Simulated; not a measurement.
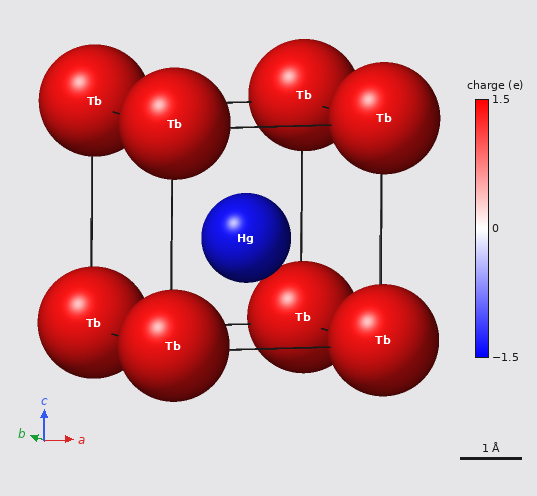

Spheres-only representation of a periodic structure, projected slightly off an axis. The simulation cell is drawn as a box. The atoms of this TbHg cell are coloured by their Bader charge.

Theory: DFT, PAW plane waves, r2SCAN. Numerical settings: 500 eV cutoff, a 5×5×5 mesh of k-points, Fermi-Dirac smearing of 0.079 eV, no spin polarisation (a spin-restricted run, not always the ground state).

> Summarise the charge transfer.

Most positive: Tb; most negative: Hg. Charges: about Tb +1.4 e; Hg -1.4 e.

The model is a generated cell, made by substituting some atoms of a known structure, with the atoms shaken; its atoms and cell weren't optimised. The program was used for an electronic-structure calculation on it.

At this level of theory the cell isn't at rest (force components up to 0.7 eV/Å), so its distances can differ from those at equilibrium, the more so the softer the solid.

Timing: the run behind this (2 atoms in its input) took 80 s of wall time on one thread (processor not recorded). The program was a development build.
